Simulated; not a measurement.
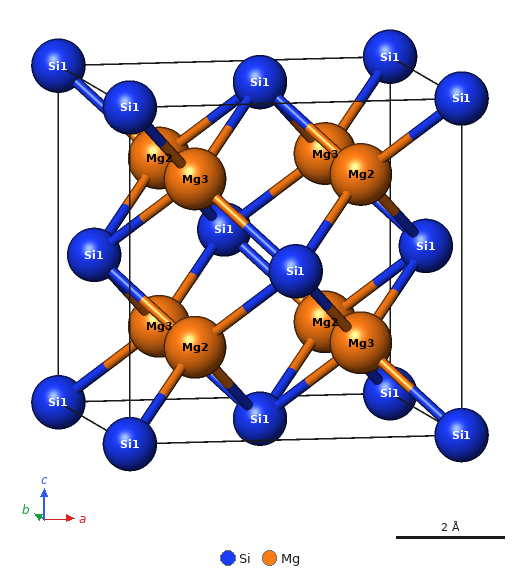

The starting point is solid Mg₂Si (built on the antifluorite type) at its r2SCAN-relaxed geometry. The picture is a ball-and-stick view of the conventional cell (4 times the calculation's cell), seen slightly off an axis. Lengths and directions refer to the drawn axes.

All numbers below come from an electronic-structure code, DFT, PBE, plane waves, PAW. Set-up: plane-wave cutoff 420 eV; k-point mesh 8 × 8 × 8; occupations fermi dirac; smearing width 0.02 eV; no spin polarisation.

Now this is done to it. All lengths are scaled by −3.0 % (volume −8.7 %). The atoms were relaxed with r2SCAN under that strain, and this is a single point on that geometry.

What does the calculation give for the changed structure?

Energy change: +41.5 meV per atom. The pressure goes from 0.7 to 6.9 GPa. All forces vanish by symmetry. Near-neighbour distances before and after: Mg–Si 2.744 → 2.662 Å. The space group stays Fm-3m (No. 225).

Drawn alike, the variant:

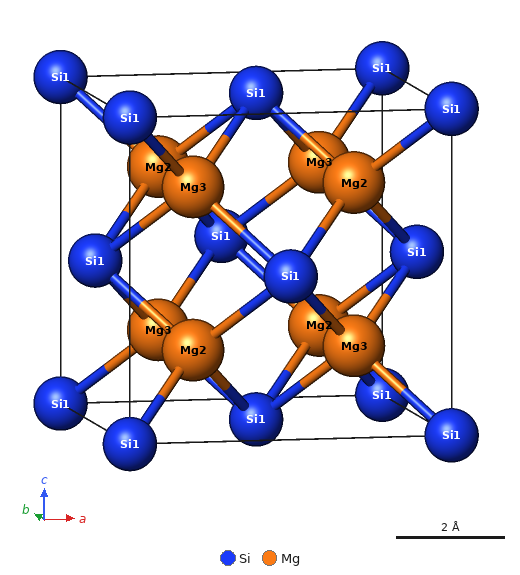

Of two timed runs behind this (PBE single point; inputs of 3 atoms), the shorter took 0.73 s of wall time and the longer 0.8 s, on 2 threads of AMD EPYC 7R13 (Zen 3). The hosts were shared with other jobs. The program was a development build.
